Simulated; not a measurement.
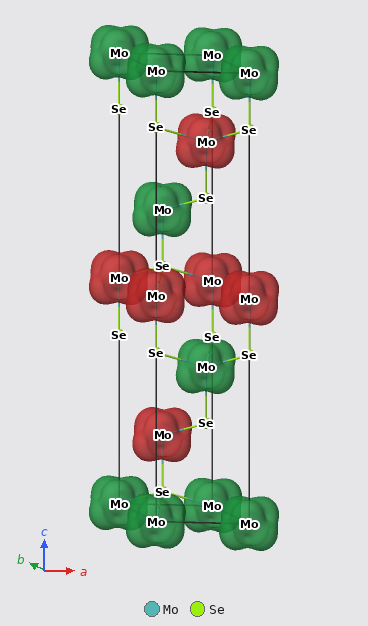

Figure. MoSe. Isosurfaces of the magnetisation density (up minus down) at +0.03 (green) and −0.03 e/Å³ (red), seen slightly off an axis. Sticks mark near contacts.

Space group F-43m (the run itself found R3m); started from the zincblende prototype, which need not be the ambient phase; the SCF solution may not be the lowest one; the program warned that a lower state may break the symmetry and another magnetic order may lie lower; spin-polarised.

Computed with DFT PBE, scalar-relativistic, plane waves, PAW.

In a PAW calculation such maps are meaningful between the atoms, not at the nuclei.

Q: Where is the spin, and how is it ordered?

A: The largest spin moments sit on Mo: +0.7 μB (×3) and −0.7 μB (×3) in one cell of 12 atoms: antiferromagnetic in this solution, which needn't be the ground state, with some nearest magnetic neighbours parallel and some opposed. The cell of the calculation (4 atoms) carries 0.0 μB of net spin moment.

Cost: the PBE single point behind this (4 atoms in its input) took 88 s on 2 threads of Arm Neoverse V2, with a peak memory of 1.2 GiB. The host was shared, so the time is rough. The program was a development build.
